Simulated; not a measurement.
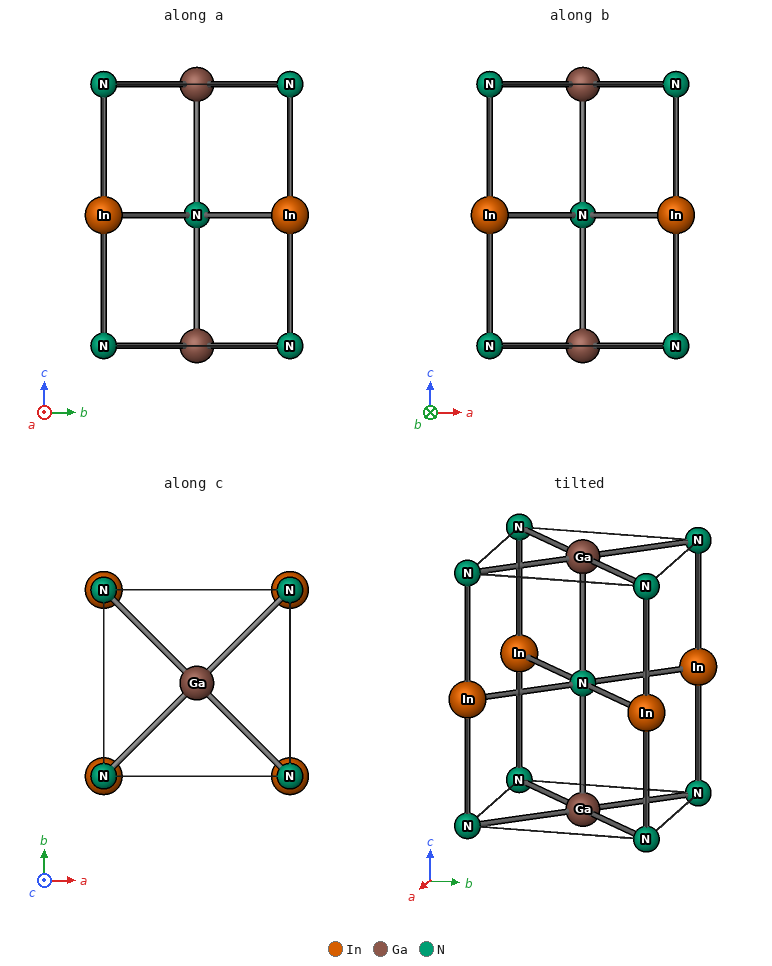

We look at a ball-and-stick model of the crystal along the a axis, along the b axis, along the c axis and slightly off an axis. Atoms at the boundary of the conventional unit cell (the box) are drawn once for each face, edge or corner they touch.

Lattice parameters: a = 3.207 Å, b = 3.207 Å, c = 4.505 Å, α = 90.00°, β = 90.00°, γ = 90.00°. Put a along x and b in the xy plane.

### Turn the picture into a POSCAR file.

```
In Ga N
1.0
     3.207    0.000    0.000
     0.000    3.207    0.000
     0.000    0.000    4.505
In Ga N
1 1 2
Direct
  0.0000 0.0000 0.5000
  0.5000 0.5000 0.0000
  0.0000 0.0000 0.0000
  0.5000 0.5000 0.5000
```

The cell started as a structure type filled with these elements by a generator (whether the compound takes this form wasn't checked). Earlier steps of the study may have refined or changed the cell and positions. It went into a calculation with the program.

The PBE single point behind this (4 atoms in its input) needed 8.2 s of wall time on one thread of Arm Neoverse V1, with a peak memory of 0.35 GiB. The host was shared with other jobs. The program was a development build.
